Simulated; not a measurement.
Band-structure calculation of CdI$_{2}$ (part 1 of 2)

CdI$_{2}$ (3 atoms in the cell), computed with DFT, HSE06, plane waves, PAW, no spin polarisation (unnamed code).

The structure was built on a prototype by a generator. The geometry comes from this level: r2scan-rvv10 (a point of a series of strains). Figures and captions count atoms from 1; the log counts them from 0 in places.

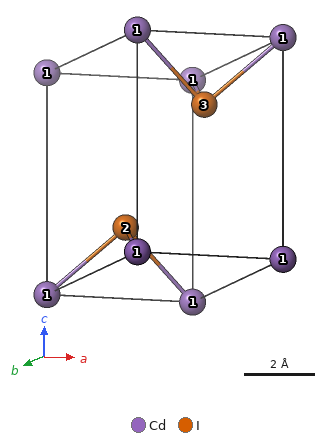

**Figure 1.** The input geometry (ball-and-stick view of the cell of the calculation, seen at an oblique angle; atoms are numbered from 1 in the order of the input). Near neighbours in the crystal (not all of them lie inside the picture): Cd has 6 I at 2.99 Å; I has 3 Cd at 2.99 Å.

### The input
```yaml
crystal:
  lattice:
    - [4.2470087482, 0.0, 0.0]
    - [-2.1235043741, 3.678017466, 0.0]
    - [0.0, 0.0, 6.8950251854]
  atoms:
    - { symbol: Cd, position: [0.0, 0.0, 0.0] }
    - { symbol: I, position: [0.3333333333, 0.6666666667, 0.2493934711] }
    - { symbol: I, position: [0.6666666667, 0.3333333333, 0.7506065289] }
kpoints:
  mp_grid: { grid: [6, 6, 4] }
  band_path:
    path:
      - [0.0, 0.0, 0.0]
      - [0.5, 0.0, 0.0]
      - [0.3333333333, 0.3333333333, 0.0]
      - [0.0, 0.0, 0.5]
      - [0.5, 0.0, 0.5]
      - [0.3333333333, 0.3333333333, 0.5]
      - [-0.119792, 0.119792, 0.213542]
      - [0.0, 0.455729, 0.359375]
    npoints: 1
hamiltonian:
  xc: hse06
scf:
  occupations: { method: fixed }
  n_extra_bands: 4
output:
  forces: true
  stress: true
  eigenvalues: true
  write_density: true
  write_potential: true
  elf: true
  volumetric_format: npy
```

Machine: 2 threads of Arm Neoverse N1, 60 GiB of memory available, shared host.

Launched with:
```bash
dft run input.yaml --threads 2 --pin off --max-ram 2211MiB --backend cpu --events-out ev --progress --plain --runs-dir out
```

### What the program printed
```
Warning: output.stress: scf.convergence.dr2_threshold = 1e-7 eV (the SCF's general default) is looser than the 3e-10 eV advised for a printed stress (1e-10 eV for each atom of the cell: 3). What an SCF threshold leaves in a stress goes as its square root, and in the free energy as the threshold itself, and one threshold admits the most on a small cell: of the crystals measured, under no hybrid functional and no lock of the moments, on runs that ended without the residual-converged pass, on stresses that held no estimate of that error, the worst erred by over 100 MPa in a component at 1e-7 eV an atom and by under 5 at 1e-10. Set scf.convergence.dr2_threshold to 3e-10 eV or tighter. The threshold is an SCF's pass mark: one that does not reach it within its budget of iterations ends unconverged, or closes short of it on a stop that the run arms, and scf.convergence.dr2_threshold's page says what that costs each kind of run
Warning: output.stress: scf.exx.energy_threshold = 1e-6 eV is looser than the 3e-8 eV advised for a stress under a hybrid functional (1e-8 eV for each atom of the cell: 3). Every SCF of the exchange loop can meet its threshold on dr2 while the loop round them stops early: no threshold on dr2 bounds what that leaves in the stress. Set scf.exx.energy_threshold to 3e-8 eV or tighter. The threshold is the loop's pass mark: a loop that does not reach it within its budget of cycles ends unconverged, and scf.exx.energy_threshold's page has the law
scf.n_extra_bands = 4 over 27 filled bands (N_el = 54.0): the run solves 31 bands
Engine: dft, aarch64-unknown-linux-gnu
Pseudopotentials: kind: paw
Pseudopotential: Cd, paw, valence charge 20, recommended cutoff 420 eV (normal), Cd.paw
Pseudopotential: I, paw, valence charge 17, recommended cutoff 420 eV (normal), I.paw
Functional definition: HSE06
  parameter a = 0.25
  parameter omega = 0.11/bohr
  exchange = pbe_x - a*pbe_x_sr(omega) + a*exact_x_sr(omega)
  correlation = pbe_c
davidson cushion auto → on  (no smearing: the cushion is to keep the highest requested band from converging to the state above it; pin scf.eigensolver.cushion to override)
Crystal: 3 atoms, lattice volume = 107.704 Å³
Basis set: ecut = 420 eV, 2093 PW (Γ), exchange–correlation on 60×60×96 points (8 copies of the dense FFT grid, shifted against one another)
Bands: 31, of which v1, the nominal top of the filled ones, is band 27 counted from 1 (26 counted from 0)
Symmetry: 12 space group operations
Space group: P-3m1 (ITA 164), of the structure as read, at distance tolerance 4.8e-5 Å
k-points: 24 of 144
Non-local potential: Cd, projectors of the file, l = 0: 3, l = 1: 2, l = 2: 2, l = 3: 1
Non-local potential: I, projectors of the file, l = 0: 2, l = 1: 2, l = 2: 2, l = 3: 2
PAW form: soft (Blöchl's): semilocal exchange-correlation on the pseudo side does not see the compensation charge
PAW frozen core: Cd, regenerated for the run's functional, and the local potential with it (the file was generated under x = pbe(κ = 0.804, μ = 0.2195149727645171), c = pbe(β = 0.06672455060314922))
PAW frozen core: I, regenerated for the run's functional, and the local potential with it (the file was generated under x = pbe(κ = 0.804, μ = 0.2195149727645171), c = pbe(β = 0.06672455060314922))
PAW one-centre angular grid: Cd, 590 points (default); XC on 64 Gauss nodes
PAW one-centre angular grid: I, 590 points (default); XC on 96 Gauss nodes
Initial density: superposition of atomic densities (neutral atoms: chi_scale 0, normalization atom), corrected by the library's trained network
Initial wavefunctions: pseudopotential atomic-orbital guess
Functional: x = pbe(κ = 0.804, μ = 0.2195149727645171), c = pbe(β = 0.06672455060314922), warm-up for x = pbe(κ = 0.804, μ = 0.2195149727645171) + 0.25 (exact − pbe) at short range (hse, ω = 0.20786987370883472 Å⁻¹), c = pbe(β = 0.06672455060314922); HSE06 as pw.x's `hse` composes it (authors' and Libxc's form: `xc: wpbeh`)
SCF iter   1: F=—  HF=-23281.994275 eV  |F-HF|=—  |Δ(HF+E_count)|=         —  Δρ=9.31e-4  dr2=1.19e-3  ethr=1.77e-3  ⟨swp⟩=9.2  Hψ=3222  notcnv=0
preconditioner: auto → none  [insulator: Δε(μ)=2.371 eV  Ē_g=10.743 eV  n_scr=22 (ndim 8)  ℏωp=18.2 eV  f_vac=0.135]
SCF iter   2: F=-23281.994810 eV  HF=-23281.994986 eV  |F-HF|=1.76e-4  |Δ(HF+E_count)|=   7.10e-4  Δρ=3.89e-4  dr2=3.69e-4  ethr=2.20e-6  ⟨swp⟩=5.3  Hψ=2717  notcnv=0  defer=5
SCF 1 stopped early in 2 iterations: F = -23281.994810 eV  dr2 = 3.69e-4
  greatest PAW one-centre occupation: 1.000 electrons in one spin orbital (limit 2), on the Cd atom at site 0 (counted from 0), in its partial waves of l = 0
Initial density: handed on by an earlier stage of this run
Initial wavefunctions: those handed on with the density
Functional: x = pbe(κ = 0.804, μ = 0.2195149727645171) + 0.25 (exact − pbe) at short range (hse, ω = 0.20786987370883472 Å⁻¹), c = pbe(β = 0.06672455060314922); HSE06 as pw.x's `hse` composes it (authors' and Libxc's form: `xc: wpbeh`)
Exchange kernel: α = 0.2500, screened, ω = 0.2079 Å⁻¹, Wigner–Seitz truncation, v(0) = 1046.8671 eV·Å³, q-mesh 6×6×4, nearest image of the exchange supercell L = 25.48 Å, pair-density grid 18×18×30, without the augmentation charges, whose exchange is taken in its separable form by FFT convolution over the k-point mesh (sized by the pseudopotential files, 25×25×48 at the most), smooth part of the exact exchange by density-matrix convolution
Frozen-core exchange: fock
SCF iter   1: F=—  HF=-23295.257172 eV  |F-HF|=—  |Δ(HF+E_count)|=         —  Δρ=4.66e-3  dr2=2.56e-2  ethr=6.84e-6  ⟨swp⟩=6.3  Hψ=3191  notcnv=0
preconditioner: auto → none  [insulator: Δε(μ)=3.315 eV  Ē_g=12.461 eV  n_scr=22 (ndim 8)  ℏωp=18.2 eV  f_vac=0.135]
SCF iter   2: F=—  HF=-23295.251865 eV  |F-HF|=—  |Δ(HF+E_count)|=   5.31e-3  Δρ=1.79e-3  dr2=5.09e-3  ethr=6.84e-6  ⟨swp⟩=4.0  Hψ=2608  notcnv=0
SCF iter   3: F=—  HF=-23295.262635 eV  |F-HF|=—  |Δ(HF+E_count)|=   1.08e-2  Δρ=1.35e-3  dr2=1.68e-3  ethr=6.84e-6  ⟨swp⟩=4.0  Hψ=2135  notcnv=0
iter 4 solved again at ethr=2.58e-7 eV; its pass at ethr=2.95e-6 eV (dr2=1.39e-4 eV) is discarded
SCF iter   4: F=—  HF=-23295.262417 eV  |F-HF|=—  |Δ(HF+E_count)|=   2.18e-4  Δρ=4.69e-4  dr2=1.97e-4  ethr=2.58e-7  ⟨swp⟩=2.6  Hψ=3395  notcnv=0
SCF iter   5: F=—  HF=-23295.262714 eV  |F-HF|=—  |Δ(HF+E_count)|=   2.97e-4  Δρ=1.54e-4  dr2=6.08e-5  ethr=2.58e-7  ⟨swp⟩=3.9  Hψ=1968  notcnv=0  defer=1
SCF iter   6: F=-23295.262700 eV  HF=-23295.262702 eV  |F-HF|=2.05e-6  |Δ(HF+E_count)|=   1.18e-5  Δρ=3.95e-5  dr2=2.93e-6  ethr=9.78e-8  ⟨swp⟩=3.5  Hψ=1844  notcnv=0
SCF 2 stopped early in 6 iterations: F = -23295.262700 eV  dr2 = 2.93e-6
  Residual-converged pass: ⟨swp⟩=4.3  Hψ=2534  notcnv=0  max |occ|·‖R‖ = 6.6e-6 eV (tolerance 6.7e-6 eV)  dr2=3.33e-6  dr2_onsite=2.89e-7  max |Δocc| = 0.0e0
  greatest PAW one-centre occupation: 1.001 electrons in one spin orbital (limit 2), on the Cd atom at site 0 (counted from 0), in its partial waves of l = 1
hybrid outer 1: dexx = +1.308e-2 eV, tail = 5.13e-5 eV
Exchange kernel: α = 0.2500, screened, ω = 0.2079 Å⁻¹, Wigner–Seitz truncation, v(0) = 1046.8671 eV·Å³, q-mesh 6×6×4, nearest image of the exchange supercell L = 25.48 Å, pair-density grid 18×18×30, without the augmentation charges, whose exchange is taken in its separable form by FFT convolution over the k-point mesh (sized by the pseudopotential files, 25×25×48 at the most), smooth part of the exact exchange by density-matrix convolution
Frozen-core exchange: fock
SCF iter   1: F=—  HF=-23295.262634 eV  |F-HF|=—  |Δ(HF+E_count)|=         —  Δρ=4.77e-5  dr2=2.25e-6  ethr=4.75e-7  ⟨swp⟩=3.4  Hψ=1779  notcnv=0
preconditioner: auto → none  [insulator: Δε(μ)=3.336 eV  Ē_g=12.457 eV  n_scr=22 (ndim 8)  ℏωp=18.2 eV  f_vac=0.137]
SCF iter   2: F=—  HF=-23295.262634 eV  |F-HF|=—  |Δ(HF+E_count)|=   1.88e-8  Δρ=1.59e-5  dr2=2.93e-7  ethr=3.56e-9  ⟨swp⟩=4.0  Hψ=2564  notcnv=0
SCF iter   3: F=—  HF=-23295.262634 eV  |F-HF|=—  |Δ(HF+E_count)|=   3.24e-7  Δρ=7.16e-6  dr2=7.61e-8  ethr=4.62e-10  ⟨swp⟩=4.5  Hψ=2166  notcnv=0  defer=5
SCF iter   4: F=—  HF=-23295.262634 eV  |F-HF|=—  |Δ(HF+E_count)|=   2.39e-8  Δρ=1.77e-6  dr2=1.76e-9  ethr=1.33e-10  ⟨swp⟩=3.2  Hψ=1897  notcnv=0
SCF iter   5: F=-23295.262634 eV  HF=-23295.262634 eV  |F-HF|=6.77e-10  |Δ(HF+E_count)|=   5.17e-9  Δρ=9.17e-7  dr2=6.82e-10  ethr=2.56e-12  ⟨swp⟩=5.4  Hψ=2591  notcnv=0  defer=7
SCF 3 converged in 5 iterations: F = -23295.262634 eV  dr2 = 6.82e-10
  Residual-converged pass: ⟨swp⟩=2.8  Hψ=1642  notcnv=0  max |occ|·‖R‖ = 5.4e-7 eV (tolerance 5.4e-7 eV)  dr2=6.83e-10  dr2_onsite=1.30e-10  max |Δocc| = 0.0e0
hybrid outer 2: dexx = +5.761e-7 eV, tail = 3.31e-8 eV, Δε = 4.66e-3 eV (about 1.53e-4 eV left of the loop's levels), ΔF = 1.83e-2 eV/Å (tail 2.84e-3)
Exchange kernel: α = 0.2500, screened, ω = 0.2079 Å⁻¹, Wigner–Seitz truncation, v(0) = 1046.8671 eV·Å³, q-mesh 6×6×4, nearest image of the exchange supercell L = 25.48 Å, pair-density grid 18×18×30, without the augmentation charges, whose exchange is taken in its separable form by FFT convolution over the k-point mesh (sized by the pseudopotential files, 25×25×48 at the most), smooth part of the exact exchange by density-matrix convolution
Frozen-core exchange: fock
SCF iter   1: F=—  HF=-23295.262634 eV  |F-HF|=—  |Δ(HF+E_count)|=         —  Δρ=1.51e-6  dr2=1.30e-9  ethr=3.07e-10  ⟨swp⟩=4.4  Hψ=1763  notcnv=0
SCF iter   2: F=-23295.262634 eV  HF=-23295.262634 eV  |F-HF|=2.18e-11  |Δ(HF+E_count)|=  1.71e-10  Δρ=3.58e-7  dr2=8.04e-11  ethr=2.40e-12 (applied; sched 2.24e-12)  ⟨swp⟩=4.0  Hψ=2473  notcnv=0
SCF 4 converged in 2 iterations: F = -23295.262634 eV  dr2 = 8.04e-11
  Residual-converged pass: ⟨swp⟩=2.8  Hψ=1571  notcnv=0  max |occ|·‖R‖ = 5.4e-7 eV (tolerance 5.4e-7 eV)  dr2=8.04e-11  dr2_onsite=1.11e-11  max |Δocc| = 0.0e0
```

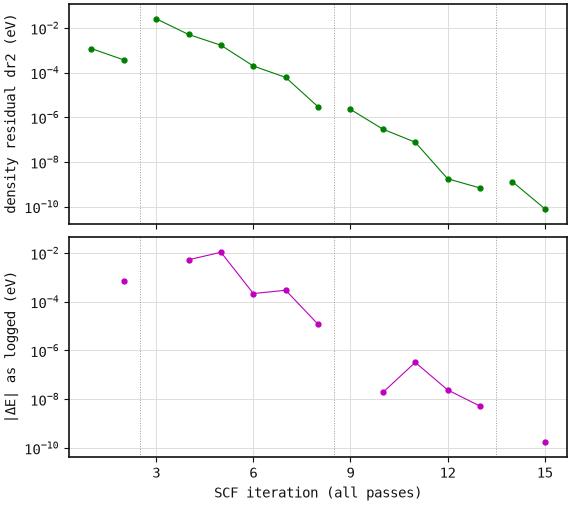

**Figure 2.** Convergence of the self-consistent field: density residual dr2 and size of the energy change against the SCF iteration. The run starts with a semilocal functional; after that each stretch between dotted lines is one SCF of the hybrid functional between two exact rebuilds of the exchange operator by the outer loop. Early passes are stopped at a loose threshold. The passes take 2, 6, 5 and 2 iterations.

```
hybrid outer 3: dexx = +4.923e-10 eV, tail = 1.95e-10 eV, Δε = 1.06e-4 eV (about 1.37e-5 eV left of the loop's levels), ΔF = 3.22e-4 eV/Å (tail 1.87e-4)
NSCF: frozen V_eff on 8 k-points
hybrid SCF converged: 3 outer / 13 inner (+2 warm-up), last move |dexx| = 4.92e-10 eV, tail = 1.95e-10 eV
Stability not checked: this state was not tested for a lower state beside it, because the functional holds exact exchange (a hybrid, or Hartree-Fock), whose exchange loop this test does not read (fock_operator; see scf.lower_state_search)
Free energy (F): -23295.262634 eV
Frozen-core exchange: fock
Harris-Foulkes:  -23295.262634 eV  (|F-HF|=2.18e-11)
Internal energy: -23295.262634 eV  (E = F + TS)
E sigma→0 (E₀):  -23295.262634 eV
Fermi energy:    5.499483 eV
--- Per-component energies (eV) ---
  E_band       = -1394.767626
  E_kinetic    = 882.479680
  E_local      = -8401.356427  (includes V_loc(G=0)·N_el)
  E_nonlocal   = -147.045599
  E_hartree    = 4130.307017
  E_xc         = -346.955822
  E_vxc        = -380.756612  (∫ρ·V_xc dr)
  E_exx        = -188.675275  (= α·E_x^exact, valence–valence)
  E_paw        = -13627.120704  (= ΣΔE_a)
  E_vpaw       = -1231.351909  (= ΣTr[D̂ρ^β])
  E_aug_tail   = 0.000047  (compensation charges beyond the density's cutoff)
  E_ewald      = -5595.578504
  E_core_change = -1.317047  (= ΣΔE_core)
  E_smearing   = -0.000000  (= −TS)
  E_closure    = 0.000000  (closes the sum)
  Σ components = -23295.262634   (vs F -23295.262634, Δ=0.00e0)
--- Forces (eV/Å), atoms counted from 1 ---
  atom   1  Cd     0.00000000     0.00000000     0.00000000
  atom   2  I     -0.00000000     0.00000000    -0.07885343
  atom   3  I      0.00000000    -0.00000000     0.07885343
  max |Σ_I F_I| component: 1.16e-18 eV/Å
--- Stress (GPa, compression-positive) ---
        0.831318       0.000000      -0.000000
        0.000000       0.831318      -0.000000
       -0.000000       0.000000       0.724117
  P = ⅓ Tr σ = 0.7956 GPa (7.956 kbar)
--- Band table (eV; the first three rows and the last of 24) ---
  k-point 0: bands = ["-101.1307", "-60.8696", "-60.8696", "-60.8644", "-40.6473", "-40.6473", "-40.6472", "-40.6472", "-40.6351", "-40.6351", "-40.6347", "-40.6347", "-40.6288", "-40.6285", "-7.6186", "-6.8348", "-3.3971", "-3.3971", "-3.2522", "-3.1817", "-3.1817", "1.5254", "5.1997", "5.1997", "5.3443", "5.3443", "5.3455", "8.9992", "10.9170", "12.9365", "12.9365"]
  k-point 1: bands = ["-101.1307", "-60.8696", "-60.8696", "-60.8644", "-40.6473", "-40.6473", "-40.6472", "-40.6472", "-40.6350", "-40.6350", "-40.6347", "-40.6347", "-40.6288", "-40.6285", "-7.5433", "-6.9383", "-3.3970", "-3.3970", "-3.2480", "-3.1818", "-3.1818", "1.8626", "4.6336", "5.1186", "5.1186", "5.4358", "5.4358", "9.5970", "10.9599", "12.8219", "12.8219"]
  k-point 2: bands = ["-101.1307", "-60.8696", "-60.8696", "-60.8644", "-40.6472", "-40.6472", "-40.6472", "-40.6472", "-40.6349", "-40.6349", "-40.6349", "-40.6349", "-40.6287", "-40.6286", "-7.4298", "-7.0793", "-3.3969", "-3.3969", "-3.2440", "-3.1818", "-3.1818", "2.3966", "3.8159", "5.0697", "5.0697", "5.4952", "5.4952", "10.1566", "10.9748", "12.7180", "12.7180"]
  k-point 23: bands = ["-101.1307", "-60.8696", "-60.8696", "-60.8643", "-40.6469", "-40.6469", "-40.6469", "-40.6469", "-40.6349", "-40.6349", "-40.6349", "-40.6349", "-40.6285", "-40.6285", "-6.8175", "-6.8175", "-3.2058", "-3.2058", "-3.1520", "-3.1242", "-3.1242", "1.6813", "2.6587", "2.6587", "3.0757", "5.1960", "5.1960", "9.9946", "12.0134", "12.0134", "13.6498"]
```

Cost: the HSE06 single point behind this (3 atoms in its input) needed 6.2 min of wall time on 2 threads of Arm Neoverse N1. The machine was shared, so the time is rough. The unnamed code was a development build.
